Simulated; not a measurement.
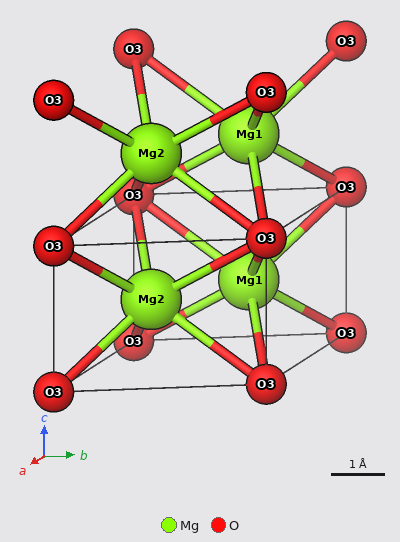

The structure as given in the input (ball-and-stick view of the cell of the calculation, repeated 1 × 1 × 2, seen slightly off an axis; atoms are numbered from 1 in the order of the input).

# Mg₂O: a changed input and its effect

System: Mg₂O (P6/mmm, 3 atoms in the cell).
Method of the first run: DFT PBE, scalar-relativistic, plane waves, PAW, no spin polarisation.

The structure was made by swapping elements on the sites of another compound; it need not be a known phase. Text and figures count atoms from 1; the logs count them from 0 in places.

### Input, the first run
```yaml
crystal:
  lattice:
    - [4.0848572951, 0.0, 0.0]
    - [-2.0424286476, 3.5375901885, 0.0]
    - [0.0, 0.0, 2.8731423849]
  atoms:
    - { symbol: Mg, position: [0.3333333333, 0.6666666667, 0.5] }
    - { symbol: Mg, position: [0.6666666667, 0.3333333333, 0.5] }
    - { symbol: O, position: [0.0, 0.0, 0.0] }
basis:
  ecutwfc: 420
kpoints:
  mp_grid: { grid: [6, 6, 6] }
hamiltonian:
  xc: pbe
scf:
  occupations: { method: gaussian, width: 0.1 }
  lower_state_search: "off"
output:
  forces: true
  stress: true
  eigenvalues: true
```

Launched with:
```bash
dft run input.yaml --threads 1 --pin off --max-ram 2560MiB --backend cpu --events-out ev --progress --plain --runs-dir out
```

Hardware: 1 thread of Intel Xeon @ 2.90GHz (Ice Lake), 192 GiB of memory available, shared host.

### Output, shortened to warnings, some set-up lines, iterations and results (the first run)
```
Basis set: ecut = 420 eV, 825 PW (Γ), exchange–correlation on 60×60×40 points (8 copies of the dense FFT grid, shifted against one another)
Symmetry: 24 space group operations
k-points: 28 of 216
Initial density: superposition of atomic densities (neutral atoms: chi_scale 0, normalization atom), corrected by the library's trained network
[...]
SCF iter   1: F=—  HF=-4411.147243 eV  |F-HF|=—  |Δ(HF+E_count)|=         —  Δρ=1.31e-2  dr2=2.10e-2  ethr=1.77e-3  ⟨swp⟩=5.1  Hψ=2241  notcnv=0
SCF iter   2: F=—  HF=-4411.141113 eV  |F-HF|=—  |Δ(HF+E_count)|=   6.13e-3  Δρ=6.85e-3  dr2=7.73e-3  ethr=8.09e-5  ⟨swp⟩=1.3  Hψ=713  notcnv=0
SCF iter   3: F=—  HF=-4411.138661 eV  |F-HF|=—  |Δ(HF+E_count)|=   2.45e-3  Δρ=1.76e-3  dr2=9.35e-4  ethr=2.97e-5  ⟨swp⟩=2.1  Hψ=615  notcnv=0
SCF iter   4: F=—  HF=-4411.138425 eV  |F-HF|=—  |Δ(HF+E_count)|=   2.35e-4  Δρ=5.30e-4  dr2=1.06e-4  ethr=3.60e-6  ⟨swp⟩=2.4  Hψ=763  notcnv=0
SCF iter   5: F=—  HF=-4411.138408 eV  |F-HF|=—  |Δ(HF+E_count)|=   1.75e-5  Δρ=8.70e-5  dr2=2.53e-6  ethr=4.06e-7  ⟨swp⟩=1.9  Hψ=535  notcnv=0
SCF iter   6: F=—  HF=-4411.138392 eV  |F-HF|=—  |Δ(HF+E_count)|=   1.61e-5  Δρ=2.11e-5  dr2=2.18e-7  ethr=9.73e-9  ⟨swp⟩=2.1  Hψ=813  notcnv=0
SCF iter   7: F=-4411.138392 eV  HF=-4411.138392 eV  |F-HF|=2.61e-9  |Δ(HF+E_count)|=   1.53e-8  Δρ=2.92e-6  dr2=1.88e-9  ethr=3.85e-10  ⟨swp⟩=4.4  Hψ=1578  notcnv=0
SCF 1 converged in 7 iterations: F = -4411.138392 eV  dr2 = 1.88e-9
SCF converged after 7 iterations
Free energy (F): -4411.138392 eV
Harris-Foulkes:  -4411.138392 eV  (|F-HF|=2.61e-9)
Internal energy: -4411.129123 eV  (E = F + TS)
E sigma→0 (E₀):  -4411.133757 eV
Entropy (-TS):   -0.009269 eV (-3.090 meV/atom)
Fermi energy:    8.636378 eV
--- Per-component energies (eV) ---
  E_band       = -676.829048
  E_kinetic    = 324.429430
  E_local      = -3269.655066  (includes V_loc(G=0)·N_el)
  E_nonlocal   = 241.702262
  E_hartree    = 1142.944892
  E_xc         = -132.078094
  E_vxc        = -169.415707  (∫ρ·V_xc dr)
  E_paw        = -741.412405  (= ΣΔE_a)
  E_vpaw       = -89.783894  (= ΣTr[D̂ρ^β])
  E_aug_tail   = 0.002244  (compensation charges beyond the density's cutoff)
  E_ewald      = -1977.062388
  E_smearing   = -0.009269  (= −TS)
  E_closure    = -0.000000  (closes the sum)
  Σ components = -4411.138392   (vs F -4411.138392, Δ=0.00e0)
--- Forces (eV/Å), atoms counted from 1 ---
  atom   1  Mg     0.00000000    -0.00000000     0.00000000
  atom   2  Mg    -0.00000000     0.00000000     0.00000000
  atom   3  O     -0.00000000     0.00000000     0.00000000
  max |Σ_I F_I| component: 9.25e-18 eV/Å
--- Stress (GPa, compression-positive) ---
       18.842994      -0.000000       0.000000
       -0.000000      18.842994       0.000000
        0.000000       0.000000       7.593110
  P = ⅓ Tr σ = 15.0930 GPa (150.930 kbar)
```

For the second run the input was changed thus:
```diff
-    - { symbol: O, position: [0.0, 0.0, 0.0] }
+    - { symbol: O, position: [0.0, 0.0, 0.0], spin: 1.0 }
+  populations: true
+magnetization:
+  spin_polarized: true
```

How does the second run compare with the first run?

The energy is the same within 0.01 meV per atom. With spin allowed, the absolute moment of the cell comes to 0.00 μB. The SCF takes 18 iterations against 7. The two runs start from different initial densities, which also moves the count.

### Output, shortened to warnings, some set-up lines, iterations and results (the second run)
```
WARN: the starting moments were not kept: the SCF closed with an absolute magnetisation of 3.5e-6 μB, where they sum to 1 μB in size (1 site). That is at most 0.1 of that sum. Measured as dr2_m measures the in/out step, that magnetisation stands 4.1e-12 eV from none, at or under the dr2_threshold of 1.0e-7 eV: it is no larger than a step whose dr2_m would equal this threshold. The system may hold …
Basis set: ecut = 420 eV, 825 PW (Γ), exchange–correlation on 60×60×40 points (8 copies of the dense FFT grid, shifted against one another)
Symmetry: 24 space group operations
k-points: 28 of 216
Initial density: superposition of atomic densities (chi_scale 0.1, normalization cell, long waves kept (reshape's long-wave potential 0.02 eV rms))
[...]
SCF iter   1: F=—  HF=-4413.282426 eV  |F-HF|=—  |Δ(HF+E_count)|=         —  Δρ=1.07e-1 (↑1.07e-1 ↓7.25e-2)  dr2=1.56e1  dr2_m=1.29e-1  M=0.635 μB ∫|m|=0.652 μB  β_m=0.30  …
SCF iter   2: F=—  HF=-4411.061769 eV  |F-HF|=—  |Δ(HF+E_count)|=    2.22e0  Δρ=3.12e-2 (↑3.12e-2 ↓2.50e-2)  dr2=4.24e-1  dr2_m=1.85e-1  M=0.379 μB ∫|m|=0.448 μB  β_m=0.30  …
SCF iter   3: F=—  HF=-4411.043119 eV  |F-HF|=—  |Δ(HF+E_count)|=   1.87e-2  Δρ=2.24e-2 (↑1.76e-2 ↓2.24e-2)  dr2=9.66e-2  dr2_m=1.15e-1  M=0.379 μB ∫|m|=0.429 μB  β_m=0.30  …
SCF iter   4: F=—  HF=-4411.071925 eV  |F-HF|=—  |Δ(HF+E_count)|=   2.88e-2  Δρ=1.45e-2 (↑1.45e-2 ↓1.45e-2)  dr2=1.45e-3  dr2_m=7.92e-2  M=0.352 μB ∫|m|=0.393 μB  β_m=0.30  …
SCF iter   5: F=—  HF=-4411.091727 eV  |F-HF|=—  |Δ(HF+E_count)|=   1.98e-2  Δρ=1.22e-2 (↑1.22e-2 ↓1.19e-2)  dr2=7.64e-4  dr2_m=5.48e-2  M=0.320 μB ∫|m|=0.357 μB  β_m=0.30  …
[... 9 lines ...]
SCF iter  15: F=-4411.138392 eV  HF=-4411.138392 eV  |F-HF|=1.98e-9  |Δ(HF+E_count)|=   5.92e-8  Δρ=2.61e-6 (↑2.61e-6 ↓1.14e-6)  dr2=1.11e-9  dr2_m=1.22e-9  M=0.000 μB …
SCF iter  16: F=-4411.138392 eV  HF=-4411.138392 eV  |F-HF|=3.79e-10  |Δ(HF+E_count)|=   4.66e-9  Δρ=1.41e-6 (↑1.21e-6 ↓1.41e-6)  dr2=1.17e-10  dr2_m=6.23e-10  M=0.000 μB …
SCF iter  17: F=-4411.138392 eV  HF=-4411.138392 eV  |F-HF|=5.82e-11  |Δ(HF+E_count)|=   1.55e-9  Δρ=3.27e-7 (↑2.63e-7 ↓3.27e-7)  dr2=1.52e-11  dr2_m=2.86e-11  M=0.000 μB …
SCF iter  18: F=-4411.138392 eV  HF=-4411.138392 eV  |F-HF|=9.09e-13  |Δ(HF+E_count)|=  1.19e-10  Δρ=6.21e-8 (↑6.21e-8 ↓2.96e-8)  dr2=7.67e-13  dr2_m=7.03e-13  M=-0.000 μB …
SCF 1 converged in 18 iterations: F = -4411.138392 eV  dr2 = 7.67e-13
SCF converged after 18 iterations
Magnetization: -0.0000 μB (13.0000 up, 13.0000 down)
Absolute magnetization: 0.0000 μB (∫|ρ↑−ρ↓|, with the PAW one-centre terms)
Spin contamination: 0.0000 ħ² per cell (⟨S²⟩ above its minimum at these occupations)
Per-site moments (μB) at R_I (Å): [(-4.5299240850762487e-7, 0.9728373018224833), (-4.5299240848841554e-7, 0.9728373018224833), (-1.448986862163086e-6, 1.1391093578568154)]
Free energy (F): -4411.138392 eV
Harris-Foulkes:  -4411.138392 eV  (|F-HF|=9.09e-13)
Internal energy: -4411.129123 eV  (E = F + TS)
E sigma→0 (E₀):  -4411.133757 eV
Entropy (-TS):   -0.009269 eV (-3.090 meV/atom)
Fermi energy:    8.636363 eV
--- Per-component energies (eV) ---
  E_band       = -676.830868
  E_kinetic    = 324.429482
  E_local      = -3269.656489  (includes V_loc(G=0)·N_el)
  E_nonlocal   = 241.702580
  E_hartree    = 1142.945812
  E_xc         = -132.078058
  E_vxc        = -169.415659  (∫ρ·V_xc dr)
  E_paw        = -741.412307  (= ΣΔE_a)
  E_vpaw       = -89.784637  (= ΣTr[D̂ρ^β])
  E_aug_tail   = 0.002244  (compensation charges beyond the density's cutoff)
  E_ewald      = -1977.062388
  E_smearing   = -0.009269  (= −TS)
  E_closure    = -0.000000  (closes the sum)
  Σ components = -4411.138392   (vs F -4411.138392, Δ=0.00e0)
--- Forces (eV/Å), atoms counted from 1 ---
  atom   1  Mg     0.00000000    -0.00000000     0.00000000
  atom   2  Mg    -0.00000000     0.00000000     0.00000000
  atom   3  O      0.00000000     0.00000000     0.00000000
  max |Σ_I F_I| component: 5.55e-17 eV/Å
--- Stress (GPa, compression-positive) ---
       18.842996      -0.000000       0.000000
       -0.000000      18.842996       0.000000
        0.000000       0.000000       7.593105
  P = ⅓ Tr σ = 15.0930 GPa (150.930 kbar)
--- Löwdin populations: 3 sites ---
  site symbol       q [e]    m [muB]
     0     Mg      9.1632    -0.0000
     1     Mg      9.1632    -0.0000
     2      O      7.1738    -0.0000
  spilling = 0.019223 (of n_electrons = 26.000000)
```

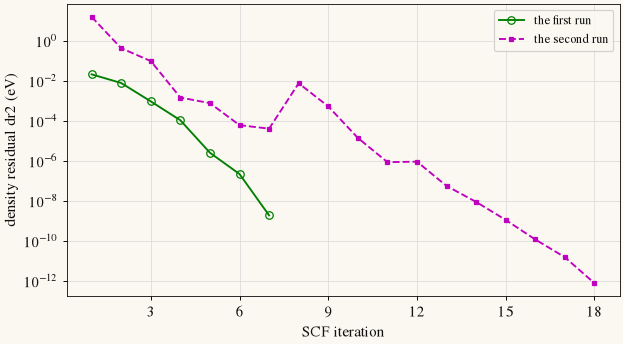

Convergence of the two runs: density residual dr2 against the SCF iteration. The first run takes 7 iterations in all, and the second run takes 18.

### The two runs side by side

```tsv
quantity	the first run	the second run
outcome	converged	converged
free energy per atom (eV)	−1470.3795	−1470.3795
energy per atom, smearing taken to zero (eV)	−1470.3779	−1470.3779
gap on the mesh (eV)	0.00	0.00
pressure (GPa)	15.09	15.09
largest force (eV/Å)	0.000	0.000
SCF iterations	7	18
irreducible k-points	28	28
plane waves at Γ	825	825
net moment of the cell (μB)	–	0.00
absolute moment of the cell (μB)	–	0.00
wall time (shared host)	1 s	4.5 s
```

For the second run: Warnings: starting moments were lost or changed.
